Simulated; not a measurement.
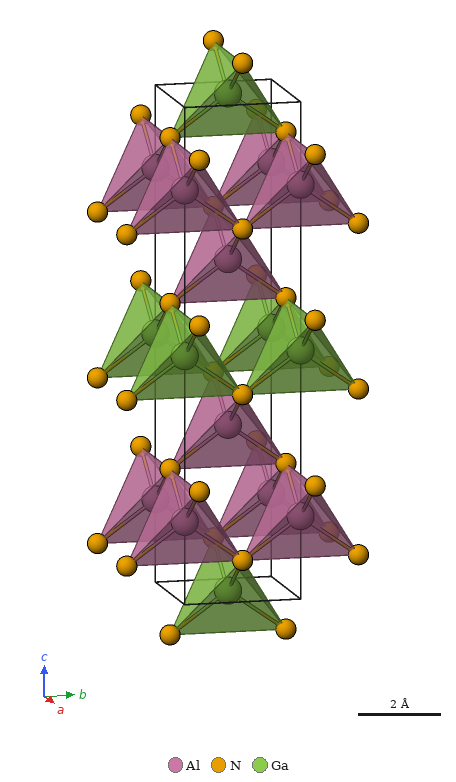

Figure 1. The input geometry (polyhedral view of the cell 2 times as large as that of the calculation, set on its symmetry axes, seen slightly off an axis; polyhedra are completed across the faces of the cell). An atom can appear more than once, as a periodic image.

# Geometry relaxation of Al₂GaN₃ (part 1 of 3)

The run: geometry relaxation of Al₂GaN₃ (I-4m2, 6 atoms in the cell). Method and program: DFT, PBE, plane waves, PAW, no spin polarisation.

The structure was built on a prototype by a generator; it need not be a known phase.

Input file:
```yaml
crystal:
  lattice:
    - [-1.4702109602, 1.4702109602, 6.2375768383]
    - [1.4702109602, -1.4702109602, 6.2375768383]
    - [1.4702109602, 1.4702109602, -6.2375768383]
  atoms:
    - { symbol: Al, position: [0.8333333333, 0.8333333333, 0.0] }
    - { symbol: "N", position: [0.25, 0.75, 0.5] }
    - { symbol: Al, position: [0.1666666667, 0.1666666667, 0.0] }
    - { symbol: "N", position: [0.5833333333, 0.0833333333, 0.5] }
    - { symbol: Ga, position: [0.5, 0.5, 0.0] }
    - { symbol: "N", position: [0.9166666667, 0.4166666667, 0.5] }
kpoints:
  mp_grid: { grid: [10, 10, 10] }
hamiltonian:
  xc: pbe
scf:
  occupations: { method: fermi_dirac, width: 0.02 }
relax:
  f_tol: 0.005
  cell: {}
output:
  write_density: true
  write_potential: true
  elf: true
  volumetric_format: npy
```

Machine: 4 threads of Arm Neoverse V2, 24 GiB of memory available, shared host.

Launch command:
```bash
dft run input.yaml --threads 4 --pin off --max-ram 6451MiB --backend cpu --events-out ev --progress --plain --runs-dir out
```

Log:
```
basis.fft_grid_basis auto: the FFT boxes are laid along the combinations [[1, -1, 0], [0, 1, 0], [1, 0, 1]] of the cell's own vectors, 4.158, 6.575 and 2.940 Å long. The dense box has 30×45×20 points. Along the cell's own vectors, as sized, it would have 45×45×45, 3.38 times as many. Of the 8 symmetry operations that the crystal satisfies within crystal.symmetry.tolerance (time reversal apart; of a slab, those that keep its plane) the dense box along the cell's own vectors carries 8, and the one as laid loses 7 of those. basis.fft_grid_basis: typed keeps the cell's own vectors: state it where this run's energies or levels are differenced outside the engine with another run's, or held beside a run that keeps those vectors. Those combinations have planes normal to reciprocal vector 3, as the cell's own vectors have. Each planar average written beside output.write_density, output.write_potential has a row for each plane of the box: 20. The volumetric files lie along those combinations, not along the cell's own vectors: a cube or XSF file states them, and fields.json those of NumPy files.
Engine: dft, aarch64-unknown-linux-gnu
Pseudopotentials: kind: paw
Pseudopotential: Al, paw, valence charge 3, recommended cutoff 420 eV (normal), Al.paw
Pseudopotential: N, paw, valence charge 5, recommended cutoff 420 eV (normal), N.paw
Pseudopotential: Ga, paw, valence charge 13, recommended cutoff 420 eV (normal), Ga.paw
Functional definition: PBE
  parameter kappa = 0.804
  parameter beta = 0.06672455060314922
  exchange = pbe_x(kappa = kappa, mu = beta*pi^2/3)
  correlation = pbe_c(beta = beta)
Crystal: 6 atoms, lattice volume = 53.931 Å³
Basis set: ecut = 420 eV, 1025 PW (Γ), FFT grids on a1−a2, a2, a1+a3, exchange–correlation on 60×90×40 points (8 copies of the dense FFT grid, shifted against one another)
Bands: 23, of which v1, the nominal top of the filled ones, is band 17 counted from 1 (16 counted from 0)
Symmetry: 8 space group operations
Space group: I-4m2 (ITA 119), of the structure as read, at distance tolerance 3.8e-5 Å
k-points: 102 of 1000 (time reversal used)
Non-local potential: Al, projectors of the file, l = 0: 2, l = 1: 2, l = 2: 1
Non-local potential: N, projectors of the file, l = 0: 2, l = 1: 2, l = 2: 1
Non-local potential: Ga, projectors of the file, l = 0: 2, l = 1: 2, l = 2: 3, l = 3: 1
PAW form: soft (Blöchl's): semilocal exchange-correlation on the pseudo side does not see the compensation charge
PAW one-centre angular grid: Al, 110 points (default); XC on 64 Gauss nodes
PAW one-centre angular grid: N, 110 points (default); XC on 64 Gauss nodes
PAW one-centre angular grid: Ga, 590 points (default); XC on 64 Gauss nodes
Initial density: superposition of atomic densities (neutral atoms: chi_scale 0, normalization atom), corrected by the library's trained network
Initial wavefunctions: pseudopotential atomic-orbital guess
Functional: x = pbe(κ = 0.804, μ = 0.2195149727645171), c = pbe(β = 0.06672455060314922)
SCF iter   1: F=—  HF=-6014.354100 eV  |F-HF|=—  |Δ(HF+E_count)|=         —  Δρ=2.32e-3  dr2=7.61e-3  ethr=1.77e-3  ⟨swp⟩=6.5  Hψ=12102  notcnv=0  defer=2
preconditioner: auto → none  [insulator: Δε(μ)=3.252 eV  Ē_g=16.537 eV  σ=0.020 eV  W_gap=1.00  n_scr=12 (ndim 8)  ℏωp=29.5 eV  f_vac=0.000  D(μ)=0.00/eV (n_scr^D=0)  ε∞_Penn≈4.2]
SCF iter   2: F=—  HF=-6014.352490 eV  |F-HF|=—  |Δ(HF+E_count)|=   1.61e-3  Δρ=1.19e-3  dr2=8.71e-4  ethr=2.24e-5  ⟨swp⟩=2.5  Hψ=4582  notcnv=0  defer=172
SCF iter   3: F=—  HF=-6014.352426 eV  |F-HF|=—  |Δ(HF+E_count)|=   6.40e-5  Δρ=4.11e-4  dr2=8.03e-5  ethr=2.56e-6  ⟨swp⟩=2.0  Hψ=3612  notcnv=0  defer=172
SCF iter   4: F=—  HF=-6014.352395 eV  |F-HF|=—  |Δ(HF+E_count)|=   3.17e-5  Δρ=1.84e-4  dr2=7.97e-6  ethr=2.36e-7  ⟨swp⟩=2.0  Hψ=3871  notcnv=0  defer=172
SCF iter   5: F=—  HF=-6014.352396 eV  |F-HF|=—  |Δ(HF+E_count)|=   1.24e-6  Δρ=3.16e-5  dr2=4.16e-7  ethr=2.35e-8  ⟨swp⟩=3.0  Hψ=4289  notcnv=0  defer=172
SCF iter   6: F=-6014.352396 eV  HF=-6014.352396 eV  |F-HF|=2.04e-9  |Δ(HF+E_count)|=   1.13e-7  Δρ=8.18e-6  dr2=1.97e-8  ethr=2.94e-10  ⟨swp⟩=8.0  Hψ=13570  notcnv=0
SCF 1 converged in 6 iterations: F = -6014.352396 eV  dr2 = 1.97e-8
  greatest PAW one-centre occupation: 0.996 electrons in one spin orbital (limit 2), on the Ga atom at site 4 (counted from 0), in its partial waves of l = 2
relax step   1: F+E_penalty+E_count = -6014.35239587 eV  Δ(F+E_penalty+E_count) = +0.000e0 eV  max|allowed force component| = 1.964e0 eV/Å  Δτ_max = 0.0000 Å  P = +58.164 GPa  Ω = 53.931 Å³  (6 SCF iters, dr2 threshold 1.00e-7 eV, accepted)
Crystal: 6 atoms, lattice volume = 59.284 Å³
Basis set: ecut = 420 eV, 1161 PW (Γ), FFT grids on a1−a2, a2, a1+a3, exchange–correlation on 60×90×40 points (8 copies of the dense FFT grid, shifted against one another)
Initial density: handed on by an earlier stage of this run
Initial wavefunctions: those handed on with the density
iter 1 solved again at ethr=1.29e-3 eV; its pass at ethr=3.10e-3 eV (dr2=4.39e-1 eV) is discarded
SCF iter   1: F=—  HF=-6015.899826 eV  |F-HF|=—  |Δ(HF+E_count)|=         —  Δρ=2.63e-2  dr2=4.44e-1  ethr=1.29e-3  ⟨swp⟩=1.1  Hψ=14291  notcnv=0
preconditioner: auto → none  [insulator: Δε(μ)=2.905 eV  Ē_g=15.675 eV  σ=0.020 eV  W_gap=1.00  n_scr=12 (ndim 8)  ℏωp=28.1 eV  f_vac=0.000  D(μ)=0.00/eV (n_scr^D=0)  ε∞_Penn≈4.2]
SCF iter   2: F=—  HF=-6015.773190 eV  |F-HF|=—  |Δ(HF+E_count)|=   1.27e-1  Δρ=4.49e-3  dr2=1.30e-2  ethr=1.29e-3  ⟨swp⟩=2.0  Hψ=3860  notcnv=0
SCF iter   3: F=—  HF=-6015.770946 eV  |F-HF|=—  |Δ(HF+E_count)|=   2.24e-3  Δρ=1.63e-3  dr2=1.06e-3  ethr=3.81e-5  ⟨swp⟩=2.2  Hψ=3899  notcnv=0
SCF iter   4: F=—  HF=-6015.771131 eV  |F-HF|=—  |Δ(HF+E_count)|=   1.85e-4  Δρ=5.02e-4  dr2=1.83e-4  ethr=3.12e-6  ⟨swp⟩=2.0  Hψ=4461  notcnv=0
SCF iter   5: F=—  HF=-6015.771094 eV  |F-HF|=—  |Δ(HF+E_count)|=   3.64e-5  Δρ=9.97e-5  dr2=3.75e-6  ethr=5.37e-7  ⟨swp⟩=2.0  Hψ=3991  notcnv=0
SCF iter   6: F=-6015.771094 eV  HF=-6015.771094 eV  |F-HF|=2.50e-7  |Δ(HF+E_count)|=   3.49e-7  Δρ=3.13e-5  dr2=2.81e-7  ethr=1.76e-9  ⟨swp⟩=9.6  Hψ=19046  notcnv=0
SCF 2 converged in 6 iterations: F = -6015.771094 eV  dr2 = 2.81e-7
relax step   2: F+E_penalty+E_count = -6015.77109430 eV  Δ(F+E_penalty+E_count) = -1.419e0 eV  max|allowed force component| = 7.187e-1 eV/Å  Δτ_max = 0.0339 Å  P = +24.794 GPa  Ω = 59.284 Å³  energy of the carried Pulay correction = -1.759e-2 eV  (6 SCF iters, dr2 threshold 6.00e-7 eV, accepted)
Crystal: 6 atoms, lattice volume = 64.011 Å³
Basis set: ecut = 420 eV, 1275 PW (Γ), FFT grids on a1−a2, a2, a1+a3, exchange–correlation on 60×90×40 points (8 copies of the dense FFT grid, shifted against one another)
iter 1 solved again at ethr=7.22e-4 eV; its pass at ethr=3.10e-3 eV (dr2=2.46e-1 eV) is discarded
SCF iter   1: F=—  HF=-6016.263778 eV  |F-HF|=—  |Δ(HF+E_count)|=         —  Δρ=1.86e-2  dr2=2.48e-1  ethr=7.22e-4  ⟨swp⟩=1.2  Hψ=14357  notcnv=0
preconditioner: auto → none  [insulator: Δε(μ)=3.017 eV  Ē_g=15.106 eV  σ=0.020 eV  W_gap=1.00  n_scr=12 (ndim 8)  ℏωp=27.1 eV  f_vac=0.000  D(μ)=0.00/eV (n_scr^D=0)  ε∞_Penn≈4.2]
SCF iter   2: F=—  HF=-6016.194507 eV  |F-HF|=—  |Δ(HF+E_count)|=   6.93e-2  Δρ=3.24e-3  dr2=7.89e-3  ethr=7.22e-4  ⟨swp⟩=2.0  Hψ=3857  notcnv=0
SCF iter   3: F=—  HF=-6016.193057 eV  |F-HF|=—  |Δ(HF+E_count)|=   1.45e-3  Δρ=1.23e-3  dr2=6.58e-4  ethr=2.32e-5  ⟨swp⟩=2.0  Hψ=4448  notcnv=0
SCF iter   4: F=—  HF=-6016.193116 eV  |F-HF|=—  |Δ(HF+E_count)|=   5.86e-5  Δρ=4.78e-4  dr2=9.19e-5  ethr=1.94e-6  ⟨swp⟩=2.0  Hψ=4601  notcnv=0
SCF iter   5: F=—  HF=-6016.193061 eV  |F-HF|=—  |Δ(HF+E_count)|=   5.46e-5  Δρ=8.25e-5  dr2=4.09e-6  ethr=2.70e-7  ⟨swp⟩=2.5  Hψ=4403  notcnv=0
SCF iter   6: F=-6016.193062 eV  HF=-6016.193062 eV  |F-HF|=1.20e-7  |Δ(HF+E_count)|=   9.33e-7  Δρ=2.52e-5  dr2=2.29e-7  ethr=1.76e-9  ⟨swp⟩=9.7  Hψ=18864  notcnv=0
SCF 3 converged in 6 iterations: F = -6016.193062 eV  dr2 = 2.29e-7
  Residual-converged pass: ⟨swp⟩=1.0  Hψ=2755  notcnv=0  max |occ|·‖R‖ = 7.1e-9 eV (tolerance 1.0e-8 eV)  dr2=2.29e-7  dr2_onsite=1.40e-7  max |Δocc| = 0.0e0
  greatest PAW one-centre occupation: 0.995 electrons in one spin orbital (limit 2), on the Ga atom at site 4 (counted from 0), in its partial waves of l = 2
relax step   3: F+E_penalty+E_count = -6016.19306243 eV  Δ(F+E_penalty+E_count) = -4.220e-1 eV  max|allowed force component| = 1.771e-1 eV/Å  Δτ_max = 0.0179 Å  P = +4.853 GPa  Ω = 64.011 Å³  energy of the carried Pulay correction = -3.180e-2 eV  (6 SCF iters, dr2 threshold 6.00e-7 eV, accepted)
Crystal: 6 atoms, lattice volume = 65.279 Å³
iter 1 solved again at ethr=4.22e-5 eV; its pass at ethr=3.10e-3 eV (dr2=1.44e-2 eV) is discarded
SCF iter   1: F=—  HF=-6016.216082 eV  |F-HF|=—  |Δ(HF+E_count)|=         —  Δρ=4.48e-3  dr2=1.47e-2  ethr=4.22e-5  ⟨swp⟩=2.4  Hψ=14642  notcnv=0
preconditioner: auto → none  [insulator: Δε(μ)=3.084 eV  Ē_g=15.009 eV  σ=0.020 eV  W_gap=1.00  n_scr=12 (ndim 8)  ℏωp=26.8 eV  f_vac=0.000  D(μ)=0.00/eV (n_scr^D=0)  ε∞_Penn≈4.2]
SCF iter   2: F=—  HF=-6016.212039 eV  |F-HF|=—  |Δ(HF+E_count)|=   4.04e-3  Δρ=7.91e-4  dr2=4.89e-4  ethr=4.22e-5  ⟨swp⟩=2.0  Hψ=3855  notcnv=0
SCF iter   3: F=—  HF=-6016.211954 eV  |F-HF|=—  |Δ(HF+E_count)|=   8.54e-5  Δρ=3.04e-4  dr2=4.36e-5  ethr=1.44e-6  ⟨swp⟩=2.0  Hψ=3895  notcnv=0
SCF iter   4: F=—  HF=-6016.211956 eV  |F-HF|=—  |Δ(HF+E_count)|=   1.68e-6  Δρ=1.43e-4  dr2=9.26e-6  ethr=1.28e-7  ⟨swp⟩=2.0  Hψ=4064  notcnv=0
iter 5 did not close the SCF: its close was put off for the readings that it lacked (scf_convergence_deferred on its scf_iter line)
SCF iter   5: F=-6016.211952 eV  HF=-6016.211952 eV  |F-HF|=4.44e-8  |Δ(HF+E_count)|=   3.22e-6  Δρ=1.84e-5  dr2=1.36e-7  ethr=2.72e-8  ⟨swp⟩=2.0  Hψ=4043  notcnv=0
SCF iter   6: F=-6016.211953 eV  HF=-6016.211953 eV  |F-HF|=7.28e-9  |Δ(HF+E_count)|=   7.85e-8  Δρ=5.13e-6  dr2=9.72e-9  ethr=4.01e-10  ⟨swp⟩=6.9  Hψ=15702  notcnv=0
SCF 4 converged in 6 iterations: F = -6016.211953 eV  dr2 = 9.72e-9
relax step   4: F+E_penalty+E_count = -6016.21195253 eV  Δ(F+E_penalty+E_count) = -1.889e-2 eV  max|allowed force component| = 3.967e-2 eV/Å  Δτ_max = 0.0060 Å  P = +0.564 GPa  Ω = 65.279 Å³  energy of the carried Pulay correction = -3.542e-2 eV  (6 SCF iters, dr2 threshold 6.00e-7 eV, accepted)
Crystal: 6 atoms, lattice volume = 65.451 Å³
iter 1 solved again at ethr=8.20e-7 eV; its pass at ethr=3.10e-3 eV (dr2=2.79e-4 eV) is discarded
SCF iter   1: F=—  HF=-6016.211949 eV  |F-HF|=—  |Δ(HF+E_count)|=         —  Δρ=6.23e-4  dr2=2.87e-4  ethr=8.20e-7  ⟨swp⟩=2.0  Hψ=12645  notcnv=0
preconditioner: auto → none  [insulator: Δε(μ)=3.088 eV  Ē_g=15.006 eV  σ=0.020 eV  W_gap=1.00  n_scr=12 (ndim 8)  ℏωp=26.8 eV  f_vac=0.000  D(μ)=0.00/eV (n_scr^D=0)  ε∞_Penn≈4.2]
SCF iter   2: F=—  HF=-6016.211852 eV  |F-HF|=—  |Δ(HF+E_count)|=   9.69e-5  Δρ=1.16e-4  dr2=9.69e-6  ethr=8.20e-7  ⟨swp⟩=2.0  Hψ=3251  notcnv=0
SCF iter   3: F=—  HF=-6016.211851 eV  |F-HF|=—  |Δ(HF+E_count)|=   1.08e-6  Δρ=4.69e-5  dr2=1.01e-6  ethr=2.85e-8  ⟨swp⟩=2.0  Hψ=4050  notcnv=0
iter 4 did not close the SCF: its close was put off for the readings that it lacked (scf_convergence_deferred on its scf_iter line)
SCF iter   4: F=-6016.211851 eV  HF=-6016.211851 eV  |F-HF|=4.64e-8  |Δ(HF+E_count)|=   1.26e-7  Δρ=2.13e-5  dr2=1.73e-7  ethr=2.96e-9  ⟨swp⟩=2.3  Hψ=4235  notcnv=0
iter 5 did not close the SCF: its close was put off for the readings that it lacked (scf_convergence_deferred on its scf_iter line)
SCF iter   5: F=-6016.211851 eV  HF=-6016.211851 eV  |F-HF|=2.76e-10  |Δ(HF+E_count)|=   2.41e-8  Δρ=2.92e-6  dr2=3.79e-9  ethr=5.10e-10  ⟨swp⟩=2.4  Hψ=4065  notcnv=0
SCF iter   6: F=-6016.211851 eV  HF=-6016.211851 eV  |F-HF|=4.55e-11  |Δ(HF+E_count)|=   2.09e-9  Δρ=8.30e-7  dr2=2.79e-10  ethr=1.12e-11  ⟨swp⟩=5.9  Hψ=13859  notcnv=0
SCF 5 converged in 6 iterations: F = -6016.211851 eV  dr2 = 2.79e-10
relax step   5: F+E_penalty+E_count = -6016.21185064 eV  Δ(F+E_penalty+E_count) = +1.019e-4 eV  max|allowed force component| = 7.166e-3 eV/Å  Δτ_max = 0.0015 Å  P = +0.009 GPa  Ω = 65.451 Å³  energy of the carried Pulay correction = -3.591e-2 eV  (6 SCF iters, dr2 threshold 6.00e-7 eV, accepted)
Crystal: 6 atoms, lattice volume = 65.452 Å³
iter 1 solved again at ethr=8.19e-9 eV; its pass at ethr=3.10e-3 eV (dr2=2.79e-6 eV) is discarded
```

Timing: the PBE relaxation behind this (6 atoms in its input) took 41 s on 4 threads of Arm Neoverse V2. The machine was shared, and the program was a development build.
